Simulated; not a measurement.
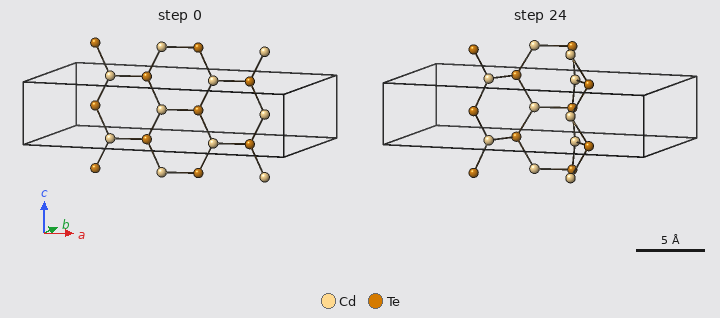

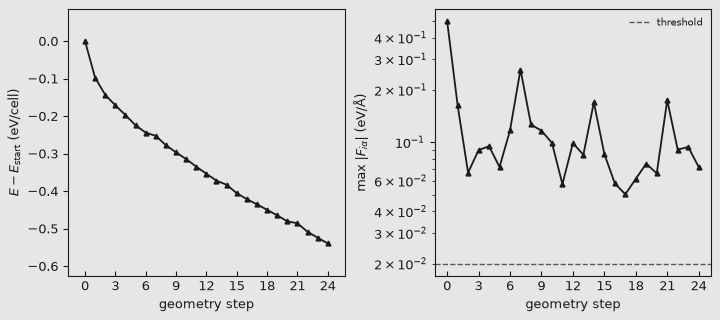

First and last geometry of a relaxation of a wire of composition CdTe, with the history of the run. A ball-and-stick model of the cell of the calculation, with the vacuum cut short, seen slightly off an axis.

Case: zigzag ribbon, 4 formula units a period, edge spins parallel.

Theory: DFT PBE, scalar-relativistic, plane waves, PAW. (plane-wave cutoff 420 eV; k-point mesh 1 × 1 × 12; occupations gaussian; smearing width 0.05 eV; collinear spin; cell relaxed at fixed a, b, alpha, beta, gamma; force threshold 0.02 eV/Å; at most 45 steps)

### What do the curves and the structures tell?

The run was cut off at its time limit before it had confirmed the relaxation, so the last structure need not be the relaxed one. After 24 geometry steps the energy has fallen by 0.539 eV per cell of the calculation. Largest force component: 0.5 eV/Å at the start, 0.072 eV/Å at the end. A Cd atom moves most relative to the layer's centre: 4.11 Å. Largest moves by element: Cd 4.11 Å, Te 3.26 Å. Along the periodic axis the drawn cell goes c 4.717 → 4.640 Å (−1.6 %). Near-neighbour distances that change, for instance: Cd–Te 2.769 → 2.855 Å, Cd–Te 2.769 → 2.758 Å, Cd–Te 2.769 → 2.778 Å. Among the angles between lasting bonds that change: Cd–Te–Cd 116.8° → 91.5°, Cd–Te–Cd 116.8° → 99.7°, Cd–Te–Cd 116.8° → 101.0°.

```tsv
step	E − E(0), meV/atom	largest force component, eV/Å
0	0.00	0.5004
1	-12.22	0.1637
2	-17.90	0.0669
3	-21.43	0.0901
4	-24.62	0.0950
5	-28.10	0.0720
6	-30.48	0.1171
7	-31.60	0.2626
8	-34.69	0.1267
9	-37.08	0.1166
10	-39.31	0.0993
11	-41.84	0.0574
12	-44.19	0.0989
13	-46.48	0.0848
14	-47.89	0.1698
15	-50.66	0.0857
16	-52.66	0.0580
17	-54.39	0.0502
18	-56.21	0.0616
19	-58.07	0.0754
20	-60.04	0.0662
21	-60.70	0.1748
22	-63.54	0.0908
23	-65.50	0.0940
24	-67.43	0.0722
```

Time and hardware: the PBE cell relaxation behind this (8 atoms in its input) was stopped at its time limit after 34 min of wall time on 4 threads of Arm Neoverse V1, with a peak memory of 2.9 GiB. Launch command: `dft run input.yaml --threads 4 --pin off --max-ram 11264MiB --backend cpu --events-out ev --progress --plain --runs-dir out`. The host was shared, so the time is rough. The program was a development build.
